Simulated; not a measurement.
## Electronic structure of FeF₃ in real space

The calculation's input:

```
crystal:
  lattice:
    - [3.8899238884, 0.0, 3.8899238885]
    - [0.0, 3.8899238884, 3.8899238885]
    - [0.0, 0.0, 7.7798477769]
  atoms:
    - { symbol: Fe, position: [0.0, 0.0, 0.0], spin: 4.2 }
    - { symbol: F, position: [0.5, 0.0, 0.75] }
    - { symbol: F, position: [0.0, 0.0051414888, 0.2474292556] }
    - { symbol: F, position: [0.0, 0.5, 0.75] }
    - { symbol: Fe, position: [0.0, 0.0, 0.5], spin: -4.2 }
    - { symbol: F, position: [0.5, 0.0, 0.25] }
    - { symbol: F, position: [0.0, 0.0, 0.75] }
    - { symbol: F, position: [0.0, 0.5, 0.25] }
basis:
  ecutwfc: 420
  ecutrho_ratio: 4
kpoints:
  mp_grid: { grid: [8, 8, 4] }
hamiltonian:
  xc: pbe
scf:
  occupations: { method: gaussian, width: 0.05 }
  lower_state_search: "off"
output:
  forces: true
  stress: true
  eigenvalues: true
  populations: true
  write_density: true
  write_potential: true
  elf: true
  volumetric_format: npy
magnetization:
  spin_polarized: true
checkpoint:
  read: start.run
  write: ck
  compress: false
  write_wavefunctions: false
  write_every: 100000
```

Command:

```sh
dft run input.yaml --threads 2 --pin off --max-ram 2662MiB --backend cpu --events-out ev --progress --plain --runs-dir out
```

Below, planes, directions and counts refer to the cell of the magnetic structure (a = 7.78 Å, b = 7.78 Å, c = 5.50 Å, α = 90.00°, β = 135.00°, γ = 90.00°).

Space group Fmm2 (the run itself found Cm); started from the ReO3 prototype, which need not be the ambient phase; changed on purpose from its base cell (atom 3 (F) moved 0.02 A along y); spin-polarised.

Computed with DFT PBE, scalar-relativistic, plane waves, PAW.

The density is the valence pseudo-density of a PAW calculation; it isn't the true density close to the nuclei.

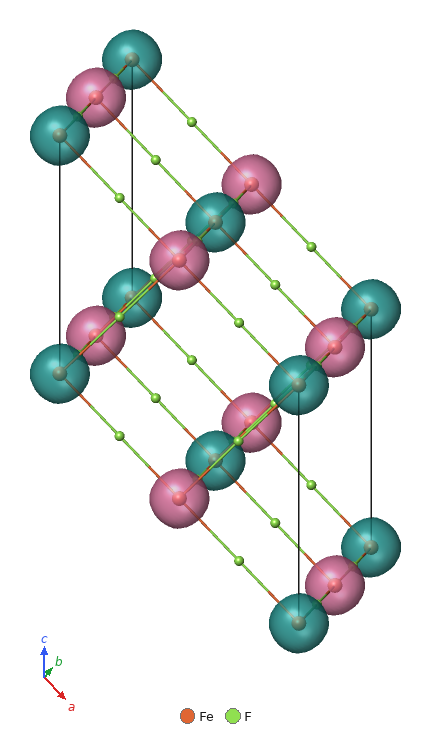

Figure 1. Isosurfaces of the spin density (up minus down) at +0.8 (teal) and −0.8 e/Å³ (pink), seen slightly off an axis. Sticks mark near contacts.

Q: Describe the spin distribution.

A: The largest spin moments sit on Fe: +3.8 μB (×2) and −3.8 μB (×2) in one cell of 16 atoms: antiferromagnetic in this solution, which needn't be the ground state, with every nearest magnetic neighbour opposed. The cell of the calculation (8 atoms) carries 0.0 μB of net spin moment.

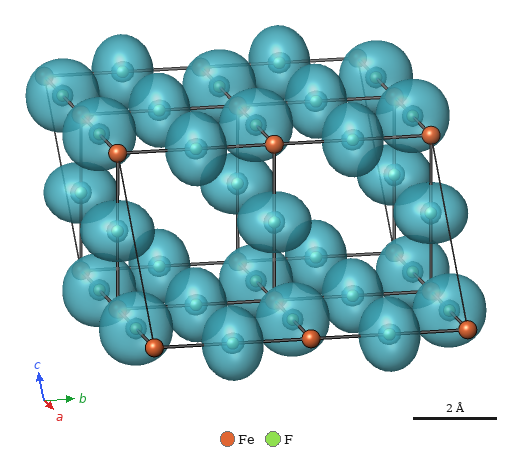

Figure 2. Isosurface of the ELF at 0.65 (cyan), seen slightly off an axis. Only the valence region is drawn (cores and ρ < 0.01 e/Å³ removed). Sticks mark near contacts.

Q: Where are the electrons localised?

A: The surface consists of twelve regions wrapped around F (the valence shell of each), counted in one cell of 16 atoms. Any copies at cell faces, edges or corners count once.


Fe–F (1.94 Å): the ELF peaks at about 0.80 in the valence shell of F, 0.6 Å from its nucleus, and drops to about 0.10 between the two atoms; no localised pair shows between them.

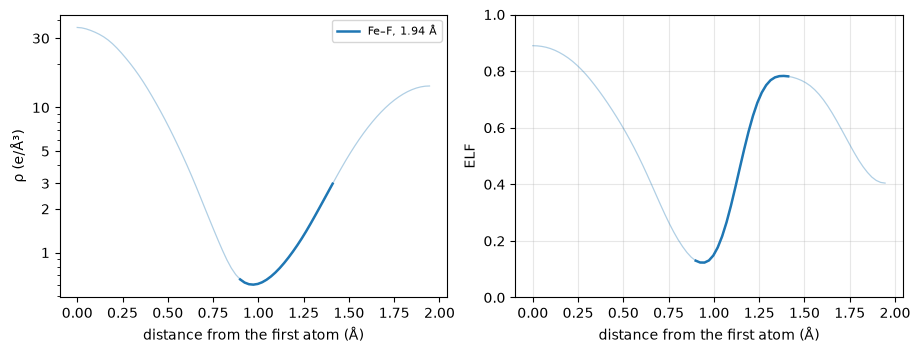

Figure 3. Valence pseudo-density and electron localisation function along straight lines between neighbouring atoms. Thin, pale parts lie inside the atomic spheres.

Q: What can be read from the curves?

A: Fe–F (1.94 Å): the density is about 0.6 e/Å³ at the midpoint; the ELF peaks at about 0.80 in the valence shell of F, 0.6 Å from its nucleus, and drops to about 0.10 between the two atoms; no shared electron pair shows on this line.

Q: Does the calculation make it a metal, or give it a gap?

A: It is gapped, with a Kohn–Sham gap of 1.9 eV at the computed k-points, an upper bound to the gap of this method.

The PBE single point behind this (8 atoms in its input) took 48 s on 2 threads of Arm Neoverse V2, with a peak memory of 0.88 GiB. The host was shared, so the time is rough. The program was a development build.
